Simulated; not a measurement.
**What a change does: geometry relaxation on ZnPtC$_{6}$N$_{6}$**

System: ZnPtC$_{6}$N$_{6}$ (14 atoms in the cell).
Method of run A: DFT, PBE, plane waves, PAW, Ueff = 3 eV on Pt d, no spin polarisation.

The structure was made by a generator, so it may or may not be a known phase. Text and figures count atoms from 1; the logs count them from 0 in places.

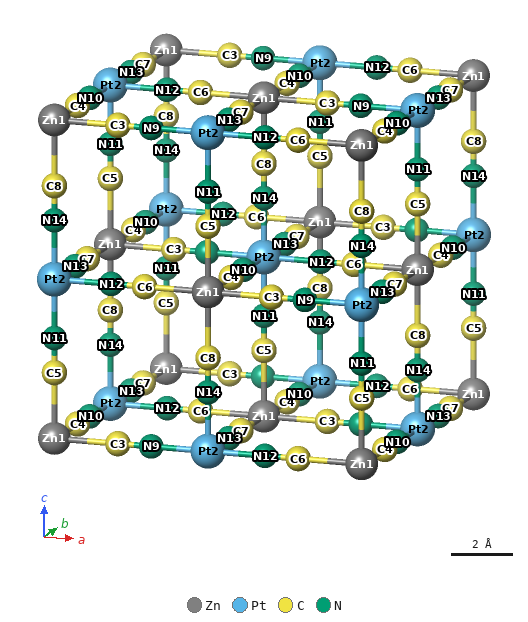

Figure 1. The starting structure (ball-and-stick view of the cell 4 times as large as that of the calculation, set on its symmetry axes, seen slightly off an axis; atoms are numbered from 1 in the order of the input). An atom can appear more than once, as a periodic image.

## The input, run A
```yaml
crystal:
  lattice:
    - [0.0, 5.3736636797, 5.3736636797]
    - [5.3736636797, 0.0, 5.3736636797]
    - [5.3736636797, 5.3736636797, 0.0]
  atoms:
    - { symbol: Zn, position: [0.0, 0.0, 0.0] }
    - { symbol: Pt, position: [0.5, 0.5, 0.5] }
    - { symbol: C, position: [0.7934464984, 0.2065535016, 0.2065535016] }
    - { symbol: C, position: [0.2065535016, 0.7934464984, 0.2065535016] }
    - { symbol: C, position: [0.2065535016, 0.2065535016, 0.7934464984] }
    - { symbol: C, position: [0.2065535016, 0.7934464984, 0.7934464984] }
    - { symbol: C, position: [0.7934464984, 0.2065535016, 0.7934464984] }
    - { symbol: C, position: [0.7934464984, 0.7934464984, 0.2065535016] }
    - { symbol: "N", position: [0.6848537329, 0.3151462671, 0.3151462671] }
    - { symbol: "N", position: [0.3151462671, 0.6848537329, 0.3151462671] }
    - { symbol: "N", position: [0.3151462671, 0.3151462671, 0.6848537329] }
    - { symbol: "N", position: [0.3151462671, 0.6848537329, 0.6848537329] }
    - { symbol: "N", position: [0.6848537329, 0.3151462671, 0.6848537329] }
    - { symbol: "N", position: [0.6848537329, 0.6848537329, 0.3151462671] }
basis:
  ecutwfc: 420
kpoints:
  mp_grid: { grid: [4, 4, 4] }
hamiltonian:
  xc: pbe
  hubbard: { sites: [{ species: Pt, l: d, u_eff: 3.0 }], double_counting: fll }
scf:
  occupations: { method: gaussian, width: 0.02 }
output:
  forces: true
  eigenvalues: true
  stress: true
relax:
  adjacent_minimum: "off"
  f_tol: 0.01
  max_steps: 80
  cell: { stress_tol: 0.05 }
```

Command:
```bash
dft run input.yaml --threads 1 --pin off --max-ram 2560MiB --backend cpu --events-out ev --progress --plain --runs-dir out
```

Hardware: 1 thread of Intel Xeon (Sapphire Rapids), 16 GiB of memory available, shared host.

## Output, shortened to warnings, some set-up lines, iterations and results (run A)
```
Basis set: ecut = 420 eV, 5985 PW (Γ), exchange–correlation on 108×108×108 points (8 copies of the dense FFT grid, shifted against one another)
Symmetry: 48 space group operations
k-points: 8 of 64
Initial density: superposition of atomic densities (chi_scale 0.1, normalization cell, long waves of neutral atoms under a Hubbard term (reshape's long-wave potential 0.30 eV rms, cloud 2.07 Å wide))
[...]
SCF iter   1: F=—  HF=-19650.835792 eV  |F-HF|=—  |Δ(HF+E_count)|=         —  Δρ=1.03e-1  dr2=3.96e1  ethr=3.10e-3  ⟨swp⟩=6.0  Hψ=1788  notcnv=0
SCF iter   2: F=—  HF=-19642.755909 eV  |F-HF|=—  |Δ(HF+E_count)|=    8.08e0  Δρ=4.51e-2  dr2=6.81e0  ethr=3.10e-3  ⟨swp⟩=4.0  Hψ=1215  notcnv=0  defer=58
SCF iter   3: F=—  HF=-19641.537062 eV  |F-HF|=—  |Δ(HF+E_count)|=    1.22e0  Δρ=2.53e-2  dr2=1.94e0  ethr=3.10e-3  ⟨swp⟩=3.0  Hψ=931  notcnv=0  defer=63
SCF iter   4: F=—  HF=-19641.257988 eV  |F-HF|=—  |Δ(HF+E_count)|=   2.79e-1  Δρ=1.37e-2  dr2=5.22e-1  ethr=2.31e-3  ⟨swp⟩=2.9  Hψ=828  notcnv=0  defer=63
SCF iter   5: F=—  HF=-19641.150426 eV  |F-HF|=—  |Δ(HF+E_count)|=   1.08e-1  Δρ=3.51e-3  dr2=3.35e-2  ethr=6.21e-4  ⟨swp⟩=2.4  Hψ=837  notcnv=0  defer=62
[... 26 lines ...]
SCF iter   4: F=—  HF=-19641.154483 eV  |F-HF|=—  |Δ(HF+E_count)|=   3.44e-6  Δρ=1.28e-6  dr2=3.55e-9  ethr=6.47e-11  ⟨swp⟩=2.0  Hψ=650  notcnv=0
SCF iter   5: F=—  HF=-19641.154483 eV  |F-HF|=—  |Δ(HF+E_count)|=   8.38e-8  Δρ=4.66e-7  dr2=5.98e-10  ethr=4.22e-12  ⟨swp⟩=2.0  Hψ=750  notcnv=0
SCF iter   6: F=-19641.154483 eV  HF=-19641.154483 eV  |F-HF|=1.60e-9  |Δ(HF+E_count)|=   6.81e-9  Δρ=2.43e-7  dr2=1.16e-10  ethr=1.00e-12  ⟨swp⟩=5.1  Hψ=1491  notcnv=0
SCF 4 converged in 6 iterations: F = -19641.154483 eV  dr2 = 1.16e-10
relax step   4: F+E_penalty+E_count = -19641.15448349 eV  Δ(F+E_penalty+E_count) = -2.927e-3 eV  max|allowed force component| = 1.851e-4 eV/Å  Δτ_max = 0.0000 Å  P = +0.016 …
basis re-selected at this cell: Δ(F+E_penalty+E_count) = -2.927e-3 eV, ΔP = +0.014 GPa vs the last step (what re-selecting the basis moved, of the pressure what is left beyond the Pulay correction that the steps carried, after the strain that the cell walked since its last selection, with what the …
SCF converged after 6 iterations
Free energy (F): -19641.154483 eV
Harris-Foulkes:  -19641.154483 eV  (|F-HF|=1.60e-9)
Internal energy: -19641.154483 eV  (E = F + TS)
E sigma→0 (E₀):  -19641.154483 eV
Fermi energy:    0.382114 eV
--- Per-component energies (eV) ---
  E_band       = -1061.497352
  E_kinetic    = 2038.949117
  E_local      = -11661.457361  (includes V_loc(G=0)·N_el)
  E_nonlocal   = 1267.046264
  E_hartree    = 4639.947820
  E_xc         = -1023.459785
  E_vxc        = -1136.240240  (∫ρ·V_xc dr)
  E_hubbard    = 1.767080  (on-site DFT+U / exact-exchange correction)
  E_vhub       = -8.497229  (the Hubbard potential's part of the band-sum identity)
  E_paw        = -12641.680982  (= ΣΔE_a)
  E_vpaw       = -841.193675  (= ΣTr[D̂ρ^β])
  E_aug_tail   = 0.000396  (compensation charges beyond the density's cutoff)
  E_ewald      = -2262.267033
  E_smearing   = -0.000000  (= −TS)
  E_closure    = 0.000000  (closes the sum)
  Σ components = -19641.154483   (vs F -19641.154483, Δ=0.00e0)
--- Forces (eV/Å), atoms counted from 1 ---
  atom   1  Zn     0.00000000    -0.00000000    -0.00000000
  atom   2  Pt     0.00000000    -0.00000000     0.00000000
  atom   3  C      0.00011260     0.00000000     0.00000000
  atom   4  C      0.00000000     0.00011260     0.00000000
  atom   5  C      0.00000000    -0.00000000     0.00011260
  atom   6  C     -0.00011260    -0.00000000    -0.00000000
  atom   7  C     -0.00000000    -0.00011260    -0.00000000
  atom   8  C     -0.00000000     0.00000000    -0.00011260
  atom   9  N     -0.00018512     0.00000000     0.00000000
  atom  10  N      0.00000000    -0.00018512     0.00000000
  atom  11  N      0.00000000     0.00000000    -0.00018512
  atom  12  N      0.00018512    -0.00000000    -0.00000000
  atom  13  N     -0.00000000     0.00018512    -0.00000000
  atom  14  N     -0.00000000    -0.00000000     0.00018512
  max |Σ_I F_I| component: 1.05e-17 eV/Å
--- Stress (GPa, compression-positive) ---
        0.015899      -0.000000      -0.000000
[...]
```

For run B the input was changed thus:
```diff
-  hubbard: { sites: [{ species: Pt, l: d, u_eff: 3.0 }], double_counting: fll }
+  write_density: true
+  write_potential: true
+  elf: true
+  volumetric_format: npy
```

Predict how the results change.

The total energies belong to different models, so their difference says nothing on which is more stable or more accurate. The gap on the mesh goes from 2.76 to 2.79 eV. The volume per atom goes from 22.29 to 22.19 Å³. The SCF takes 21 iterations over all geometry steps against 28. The two runs start from different initial densities, which also moves the count.

## Output, shortened to warnings, some set-up lines, iterations and results (run B)
```
WARN: The output density's exchange-correlation potential varies sharply where the density is thin. Do not read a vacuum level from v_tot or v_xc, or from such a field of the output density. On a cell that repeats whose density bears no net charge and no dipole along the vacuum's axis use v_es (v_loc + v_h of the components); under efield.dipole_correction with no amplitude use v_es + v_field, …
Basis set: ecut = 420 eV, 5985 PW (Γ), exchange–correlation on 108×108×108 points (8 copies of the dense FFT grid, shifted against one another)
Symmetry: 48 space group operations
k-points: 8 of 64
Initial density: superposition of atomic densities (neutral atoms: chi_scale 0, normalization atom), corrected by the library's trained network
[...]
SCF iter   1: F=—  HF=-19642.922660 eV  |F-HF|=—  |Δ(HF+E_count)|=         —  Δρ=5.97e-3  dr2=4.81e-2  ethr=1.77e-3  ⟨swp⟩=5.9  Hψ=1762  notcnv=0  defer=10
SCF iter   2: F=—  HF=-19642.947176 eV  |F-HF|=—  |Δ(HF+E_count)|=   2.45e-2  Δρ=2.78e-3  dr2=1.20e-2  ethr=5.72e-5  ⟨swp⟩=2.0  Hψ=757  notcnv=0  defer=62
SCF iter   3: F=—  HF=-19642.957105 eV  |F-HF|=—  |Δ(HF+E_count)|=   9.93e-3  Δρ=1.83e-3  dr2=9.98e-3  ethr=1.43e-5  ⟨swp⟩=2.0  Hψ=740  notcnv=0  defer=62
SCF iter   4: F=—  HF=-19642.954789 eV  |F-HF|=—  |Δ(HF+E_count)|=   2.32e-3  Δρ=2.85e-4  dr2=1.27e-4  ethr=1.19e-5  ⟨swp⟩=2.0  Hψ=737  notcnv=0  defer=62
SCF iter   5: F=—  HF=-19642.954836 eV  |F-HF|=—  |Δ(HF+E_count)|=   4.67e-5  Δρ=1.32e-4  dr2=6.35e-5  ethr=1.51e-7  ⟨swp⟩=2.0  Hψ=687  notcnv=0  defer=62
[... 17 lines ...]
SCF iter   3: F=—  HF=-19642.954714 eV  |F-HF|=—  |Δ(HF+E_count)|=   1.07e-9  Δρ=9.75e-7  dr2=7.92e-10  ethr=5.32e-12  ⟨swp⟩=2.0  Hψ=688  notcnv=0
SCF iter   4: F=—  HF=-19642.954714 eV  |F-HF|=—  |Δ(HF+E_count)|=  9.17e-10  Δρ=2.54e-7  dr2=1.54e-10  ethr=1.00e-12  ⟨swp⟩=2.0  Hψ=628  notcnv=0
SCF iter   5: F=-19642.954714 eV  HF=-19642.954714 eV  |F-HF|=2.91e-11  |Δ(HF+E_count)|=  1.46e-11  Δρ=1.19e-7  dr2=3.75e-11  ethr=1.00e-12  ⟨swp⟩=6.1  Hψ=2042  notcnv=0
SCF 3 converged in 5 iterations: F = -19642.954714 eV  dr2 = 3.75e-11
relax step   3: F+E_penalty+E_count = -19642.95471360 eV  Δ(F+E_penalty+E_count) = -3.686e-4 eV  max|allowed force component| = 5.734e-3 eV/Å  Δτ_max = 0.0000 Å  P = +0.012 …
basis re-selected at this cell: Δ(F+E_penalty+E_count) = -3.686e-4 eV, ΔP = +0.002 GPa vs the last step (what re-selecting the basis moved, of the pressure what is left beyond the Pulay correction that the steps carried, after the strain that the cell walked since its last selection, with what the …
[...]
```

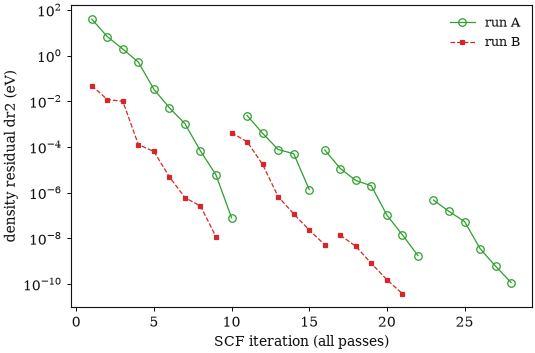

Figure 2. Convergence of the two runs: density residual dr2 against the SCF iteration. A break in a curve parts two SCF passes. Run A takes 28 iterations in all, and run B takes 21.

## The two runs side by side

```tsv
quantity	run A	run B
outcome	converged	converged
free energy per atom (eV)	−1402.9396	−1403.0682
gap on the mesh (eV)	2.76	2.79
pressure (GPa)	0.02	0.01
volume per atom (Å³)	22.29	22.19
largest force (eV/Å)	0.000	0.006
SCF iterations	28	21
irreducible k-points	8	8
wall time (shared host)	33 s	24 s
```

For both runs: Spin–orbit coupling is left out, which matters for Pt. For run B: Warnings: the exchange-correlation potential is rough where the density is thin.
